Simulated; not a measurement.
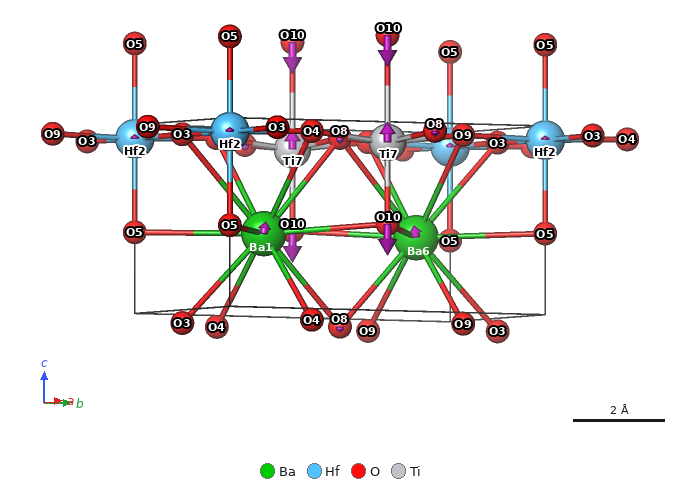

A relaxation of solid Ba$_{2}$HfTiO$_{6}$ (built on the tetragonal perovskite B host type). The starting structure is drawn; purple arrows show the displacements (the part carried along by the change of the cell is left out), magnified 30 times.

Style: ball-and-stick. Shown: the cell of the calculation, from a free direction.

Method: DFT, PBEsol, plane waves, PAW.

Input file:
```yaml
crystal:
  lattice:
    - [4.1269562664, 0.0, 0.0]
    - [0.0, 8.1577168683, 0.0]
    - [0.0, 0.0, 4.1981649877]
  atoms:
    - { symbol: Ba, position: [0.5, 0.2583747875, 0.4153825113] }
    - { symbol: Hf, position: [0.0, 0.0, 0.9255312819] }
    - { symbol: O, position: [0.5, 0.0, 0.9303294091] }
    - { symbol: O, position: [0.0, 0.2601281307, 0.9402520076] }
    - { symbol: O, position: [0.0, 0.0, 0.4299668737] }
    - { symbol: Ba, position: [0.5, 0.7416252125, 0.4153825113] }
    - { symbol: Ti, position: [0.0, 0.5, 0.8908610088] }
    - { symbol: O, position: [0.5, 0.5, 0.9332139975] }
    - { symbol: O, position: [0.0, 0.7398718693, 0.9402520076] }
    - { symbol: O, position: [0.0, 0.5, 0.4588344113] }
kpoints:
  mp_grid: { grid: [6, 4, 6] }
hamiltonian:
  xc: pbesol
scf:
  occupations: { method: fermi_dirac, width: 0.02 }
relax:
  f_tol: 0.005
  cell: {}
```

Command:
```bash
dft run input.yaml --threads 4 --pin off --max-ram 6451MiB --backend cpu --events-out ev --progress --plain --runs-dir out
```

**Atoms of which element are displaced furthest, and by how much?**

Oxygen: up to 0.024 Å, against 0.016 Å for titanium.

**Describe the change and its energy.**

The atom that moves furthest relative to the cell is O10 (0.024 Å along −c). Largest moves by element: O 0.024 Å, Ti 0.016 Å, Ba 0.009 Å, Hf 0.004 Å. The volume changes by −3.9 %, with a 4.127 → 4.079 Å (−1.2 %), b 8.158 → 8.068 Å (−1.1 %), c 4.198 → 4.130 Å (−1.6 %). Among the contacts that change: Ti7–O10 2.384 → 2.306 Å, Ba1–Ti7 3.604 → 3.552 Å, Ba1–O8 2.935 → 2.882 Å, Ba1–Hf2 3.645 → 3.595 Å. The space group stays Pmm2 (No. 25). Over 8 accepted moves (11 points after the start) the energy falls by 97.5 meV per cell of the calculation. Largest force component: 0.13 eV/Å at the start, 0.0037 eV/Å at the end. Pressure: −5.64 GPa at the start and −0.01 GPa at the end. The line search rejected the trial step at point 7 of the run, counted from 0. At 2 points the geometry stayed and the basis and grid were re-selected for the new cell (energy shift of 15.3 meV per cell of the calculation at most each time). Cost: 87 s on 4 threads of AMD EPYC 7R43 64-Core Processor (Zen 3), with other jobs on the host, peak memory 0.75 GiB.
